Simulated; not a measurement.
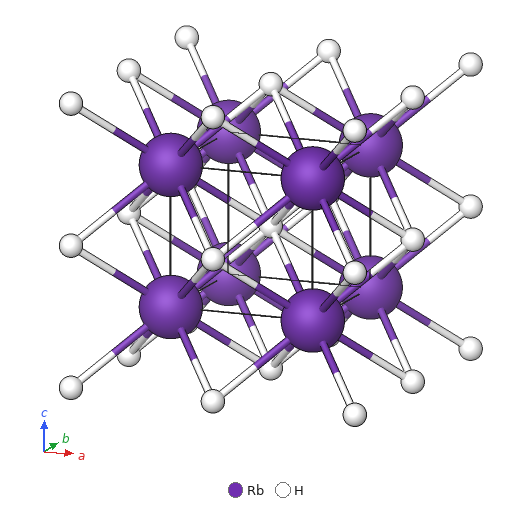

The image is a ball-and-stick drawing of a crystal, viewed slightly off an axis. Thin lines show the conventional unit cell, with boundary atoms drawn in all their periodic places. Atoms outside the box are added where they are bonded to one inside, in fainter colours.

RbH, space group P4/mmm (No. 123), a = 3.773 Å, b = 3.773 Å, c = 3.596 Å, α = 90.00°, β = 90.00°, γ = 90.00°. Its origin is a structure type filled with these elements by a generator (whether the compound takes this form wasn't checked). The cell was then strained or its atoms displaced on purpose. An electronic-structure calculation with the program was run on it.

This one geometry was computed with an electronic-structure code (DFT, plane waves, PAW) at three levels of theory: PBE, r2SCAN and HSE06. It was relaxed with r2SCAN and then strained.

How does the band gap change with the level of theory?

Answer. PBE: a gap of 2.12 eV, indirect; r2SCAN: a gap of 2.66 eV, indirect; HSE06: a gap of 3.02 eV, indirect.

Collect the results in a table.

Answer.
| level | cutoff (eV) | k-mesh of the run's cell | gap (eV) | pressure (GPa) |
| --- | --- | --- | --- | --- |
| PBE | 420 | 8×8×8 | 2.12 | -0.9 |
| r2SCAN | 500 | 8×8×8 | 2.66 | -1.4 |
| HSE06 | 420 | 6×6×6 | 3.02 | -1.1 |

Gaps are taken on the k-mesh, the band path or extra points of each run.

Wall-clock times with 2 atoms in the input: PBE single point, 3 s; r2SCAN single point, 5.7 s; HSE06 single point, 73 s. They ran on 4 threads (processor not recorded). Launch command: `dft run input.yaml --threads 4 --pin off --max-ram 3686MiB --backend cpu --events-out ev --progress --plain --runs-dir out`. This isn't a like-for-like benchmark. The program was a development build.
